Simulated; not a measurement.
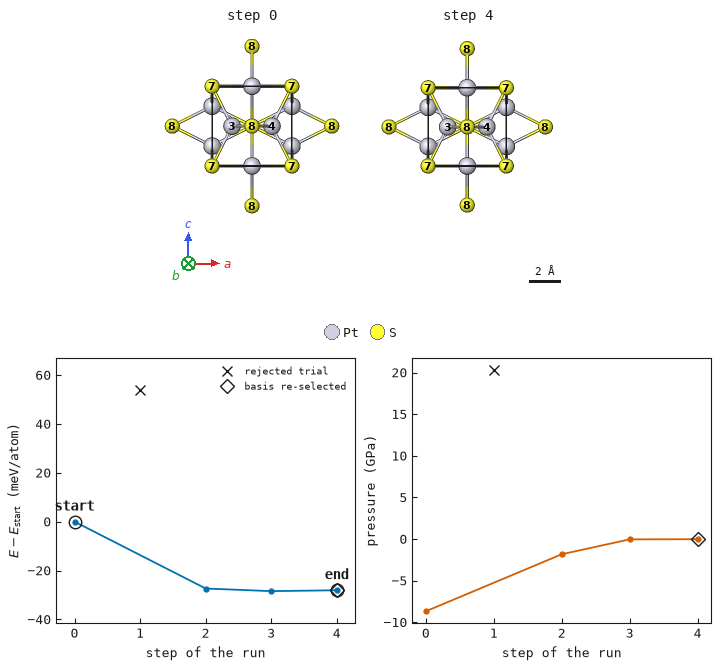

First and last geometry of a relaxation of crystalline Pt3S (built on the A15_223 type) (coarse preliminary run), with the history of the run. The picture is a ball-and-stick view of the cell of the calculation, seen along the b axis.

Case: A15 type (Pm-3n, No. 223).

Theory: DFT PBE, scalar-relativistic, plane waves, PAW.

Input
```yaml
crystal:
  lattice:
    - [5.170086905, 0.0, 0.0]
    - [0.0, 5.170086905, 0.0]
    - [0.0, 0.0, 5.170086905]
  atoms:
    - { symbol: Pt, position: [0.0, 0.5, 0.25] }
    - { symbol: Pt, position: [0.0, 0.5, 0.75] }
    - { symbol: Pt, position: [0.25, 0.0, 0.5] }
    - { symbol: Pt, position: [0.75, 0.0, 0.5] }
    - { symbol: Pt, position: [0.5, 0.75, 0.0] }
    - { symbol: Pt, position: [0.5, 0.25, 0.0] }
    - { symbol: S, position: [0.0, 0.0, 0.0] }
    - { symbol: S, position: [0.5, 0.5, 0.5] }
basis:
  ecutwfc: 420
kpoints:
  mp_grid: { grid: [4, 4, 4] }
hamiltonian:
  xc: pbe
scf:
  occupations: { method: gaussian, width: 0.1 }
  lower_state_search: "off"
output:
  forces: true
  stress: true
  eigenvalues: true
relax:
  adjacent_minimum: "off"
  f_tol: 0.04
  max_steps: 70
  cell: { stress_tol: 0.4 }
```

Run as
```bash
dft run input.yaml --threads 1 --pin off --max-ram 2560MiB --backend cpu --events-out ev --progress --plain --runs-dir out
```

Question: Read the history and describe the run.

Answer: It converged. The atoms keep their places relative to the cell (all moves are under 0.005 Å). Cell: a = b = c 5.170 → 5.071 Å (−1.9 %). Volume −5.6 %. Among the contacts that change: Pt1–S7 2.890 → 2.835 Å, Pt1–Pt2 2.585 → 2.535 Å. The space group stays Pm-3n (No. 223). The energy falls by 28.1 meV per atom in 2 accepted moves (4 points after the start). All forces vanish by symmetry, so only the cell relaxes. Pressure: −8.68 GPa at the start and −0.02 GPa at the end. The line search rejected the trial step at point 1 of the run, counted from 0. The SCF was repeated once at an unchanged geometry on a basis and grid sized afresh for the cell, which shifted the energy by 0.4 meV per atom at most.

The PBE cell relaxation behind this (8 atoms in its input) took 16 s (wall time) on one thread of Intel Xeon 6975P-C (Granite Rapids), with a peak memory of 0.44 GiB. The host was shared, so the time is rough. The program was a development build.
